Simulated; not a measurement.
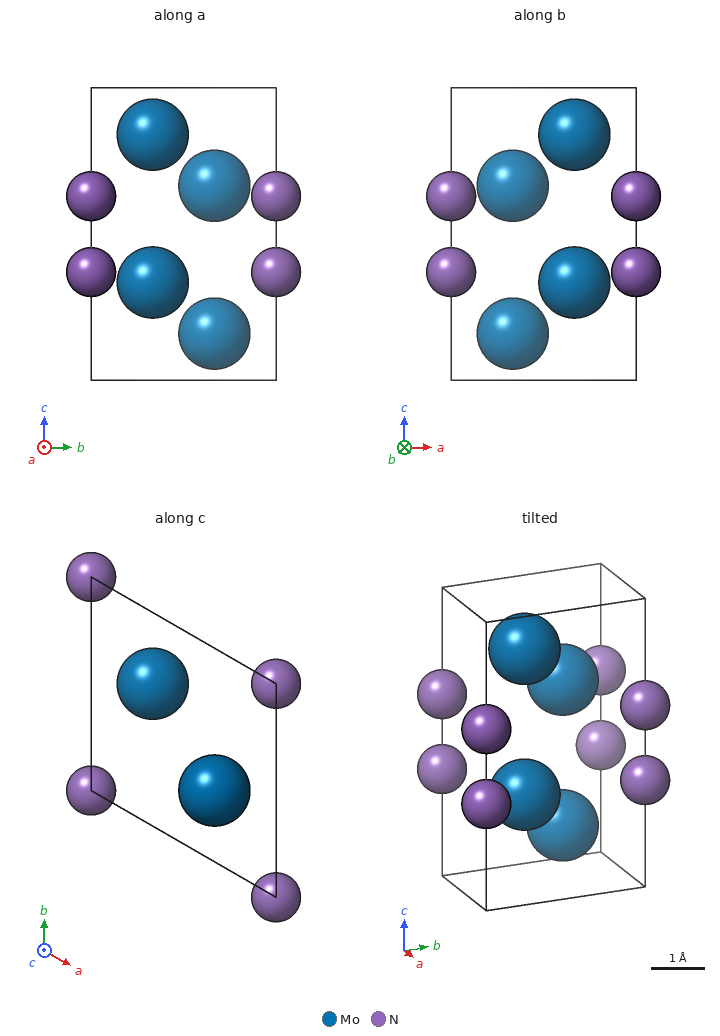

The image is a spheres-only drawing of a crystal, viewed along the a axis, along the b axis, along the c axis and slightly off an axis. Lines trace the edges of the conventional unit cell.

Lattice parameters: a = 4.0591 Å, b = 4.0591 Å, c = 5.5600 Å, α = 90.000°, β = 90.000°, γ = 120.000°.

Q: Set out the cell and atoms as a CIF in P1 with every atom of the cell, with free fractional coordinates to two decimals.

A:
```cif
data_structure
_symmetry_space_group_name_H-M 'P 1'
_symmetry_Int_Tables_number 1
_cell_length_a 4.0591
_cell_length_b 4.0591
_cell_length_c 5.5600
_cell_angle_alpha 90.000
_cell_angle_beta 90.000
_cell_angle_gamma 120.000
_cell_volume 79.34
loop_
_atom_site_label
_atom_site_type_symbol
_atom_site_fract_x
_atom_site_fract_y
_atom_site_fract_z
_atom_site_occupancy
Mo1 Mo 0.3333 0.6667 0.16 1
Mo2 Mo 0.6667 0.3333 0.33 1
Mo3 Mo 0.6667 0.3333 0.84 1
Mo4 Mo 0.3333 0.6667 0.67 1
N1 N 0.00 0.00 0.37 1
N2 N 0.00 0.00 0.63 1
```

Its origin is a random cell made by a generator, so it need not be a real form of the compound. It was relaxed with DFT PBE, scalar-relativistic, plane waves, PAW.

Time and hardware: the PBE cell relaxation behind this (6 atoms in its input) took 2.8 min of wall time on one thread of Intel Xeon Platinum 8488C (Sapphire Rapids), with a peak memory of 0.63 GiB. The command was `dft run input.yaml --threads 1 --pin off --max-ram 2560MiB --backend cpu --events-out ev --progress --plain --runs-dir out`. The host was shared, and the program was a development build.
